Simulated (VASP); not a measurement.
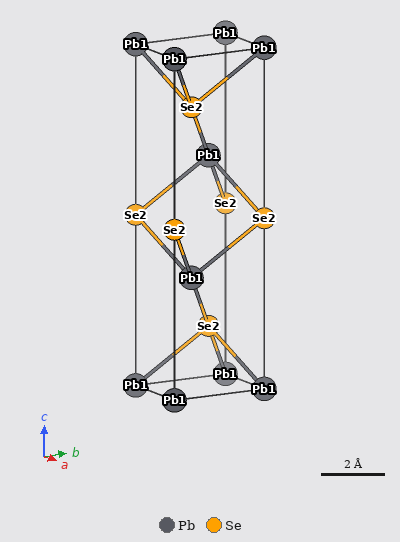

**Figure 1.** The input geometry of run 1 (ball-and-stick view of the cell 3 times as large as that of the calculation, set on its symmetry axes, seen slightly off an axis; atoms are numbered from 1 in the order of the input). Near neighbours in the crystal (not all of them lie inside the picture): Pb has 6 Se at 3.06 Å; Se has 6 Pb at 3.06 Å.

# PbSe: a failed or faulty run and its cure

System: PbSe (R-3m, 2 atoms in the cell).
Method of run 1: DFT, plane waves, PAW, settings varied from a PBE run (VASP 6.6.1).

The structure was built on a prototype by a generator. The geometry comes from this level: r2SCAN (a point of a series of strains). 

INCAR, run 1:
```
ENCUT = 520.000000
SIGMA = 0.020000
EDIFF = 1.00e-07
GGA = PE
PREC = Accurate
IBRION = -1
ISIF = 2
ISMEAR = -1
NBANDS = 17
NSW = 0
LASPH = .TRUE.
LCHARG = .FALSE.
LWAVE = .FALSE.
LREAL = .FALSE.
NELM = 63
ISPIN = 2
MAGMOM = 1.0
```

KPOINTS, run 1:
```
KPOINTS created by Atomic Simulation Environment
0
Gamma
8 8 8
0 0 0
```

POSCAR, run 1:
```
Pb Se
 1.0000000000000000
     0.1247068600000000    3.1207480130000000    3.1207480130000000
     3.1207480130000000    0.1247068600000000    3.1207480130000000
     3.1207480130000000    3.1207480130000000    0.1247068600000000
 Pb  Se
   1   1
Cartesian
  0.0000000000000000  0.0000000000000000  0.0000000000000000
  3.1831014430000000  3.1831014430000000  3.1831014430000000
```

Launched with:
```bash
mpirun -np 1 vasp_std
```

Hardware: 1 CPU thread, shared host.

OSZICAR and lines of OUTCAR (run 1):
```
[... from OUTCAR:]
                |
|     spin-polarized calculations (ISPIN=2), MAGMOM has to be a list of       |
|     NIONS values. NIONS=2 in your calculation.                              |
|                                                                             |
|       ---->  I REFUSE TO CONTINUE WITH THIS SICK JOB ... BYE!!! <----       |
|                                                                             |
 -----------------------------------------------------------------------------

1
```

### Diagnose this run and give a change of the input that cures it.

Some settings of this run were drawn to be unusual or wrong (NELM = 63; ISPIN = 2; MAGMOM = 1.0). The program refused the input: “ERROR: You have set 1 value(s) for MAGMOM; however for spin-polarized calculations (ISPIN=2), MAGMOM has to be a list of NIONS values. NIONS=2 in your calculation. ----> I REFUSE TO CONTINUE WITH THIS SICK JOB ... BYE!!! <----”

A run of the same system that converges differs from this input as follows (lines with − go, lines with + come):
```diff
+NELM = 120
-NELM = 63
-ISPIN = 2
-MAGMOM = 1.0
```

OSZICAR and lines of OUTCAR (run 2):
```
N       E                     dE             d eps       ncg     rms          rms(c)
DAV:   1     0.157417424023E+03    0.15742E+03   -0.95863E+03  2226   0.120E+03
DAV:   2     0.316407759742E+01   -0.15425E+03   -0.14893E+03  2371   0.310E+02
DAV:   3    -0.818027511743E+01   -0.11344E+02   -0.11243E+02  2847   0.891E+01
DAV:   4    -0.844255625762E+01   -0.26228E+00   -0.26203E+00  2772   0.151E+01
DAV:   5    -0.845143629022E+01   -0.88800E-02   -0.88794E-02  3165   0.271E+00    0.278E+00
DAV:   6    -0.816221606727E+01    0.28922E+00   -0.71474E-01  3358   0.580E+00    0.158E+00
DAV:   7    -0.815728686909E+01    0.49292E-02   -0.12042E-01  2731   0.167E+00    0.861E-01
DAV:   8    -0.816050318307E+01   -0.32163E-02   -0.12532E-02  2650   0.122E+00    0.149E-01
DAV:   9    -0.816012843078E+01    0.37475E-03   -0.24963E-03  3444   0.491E-01    0.500E-02
DAV:  10    -0.816019151855E+01   -0.63088E-04   -0.20919E-04  2509   0.836E-02    0.194E-02
DAV:  11    -0.816019809775E+01   -0.65792E-05   -0.62553E-05  2922   0.788E-02    0.872E-03
DAV:  12    -0.816019811448E+01   -0.16725E-07   -0.35385E-06  2828   0.131E-02    0.255E-03
DAV:  13    -0.816019811725E+01   -0.27662E-08   -0.16754E-07  2484   0.393E-03
   1 F= -.81601981E+01 E0= -.81601232E+01  d E =-.149808E-03
       N       E                     dE             ncg
DAV:   1     0.236779370419E+04   -0.33268E+04      238
DAV:   2     0.128170348708E+04   -0.10861E+04      246
DAV:   3     0.120457677907E+04   -0.77127E+02      303
DAV:   4     0.120254746565E+04   -0.20293E+01      324
DAV:   5     0.120248557591E+04   -0.61890E-01      353
DAV:   6     0.120248424913E+04   -0.13268E-02      339
DAV:   7     0.120248423659E+04   -0.12539E-04      348
DAV:   8     0.120248423647E+04   -0.11935E-06      303
DAV:   9     0.120248423647E+04   -0.38451E-08      260
[... from OUTCAR:]
   NELECT =      20.0000    total number of electrons
 E-fermi :   5.2231
  free  energy   TOTEN  =        -8.1601981172 eV
  energy  without entropy=       -8.1600483093  energy(sigma->0) =       -8.16012321
```

The two runs side by side:

| quantity | run 1 | run 2 |
| --- | --- | --- |
| outcome | refused | converged |
| free energy per atom (eV) | – | −4.0801 |
| gap on the mesh (eV) | – | 0.00 |
| pressure (GPa) | – | 2.50 |
| volume per atom (Å³) | – | 28.57 |
| largest force (eV/Å) | – | 0.000 |
| SCF iterations | – | 13 |
| irreducible k-points | – | 65 |

Notes on run 2: Spin–orbit coupling is left out, which matters for Pb.
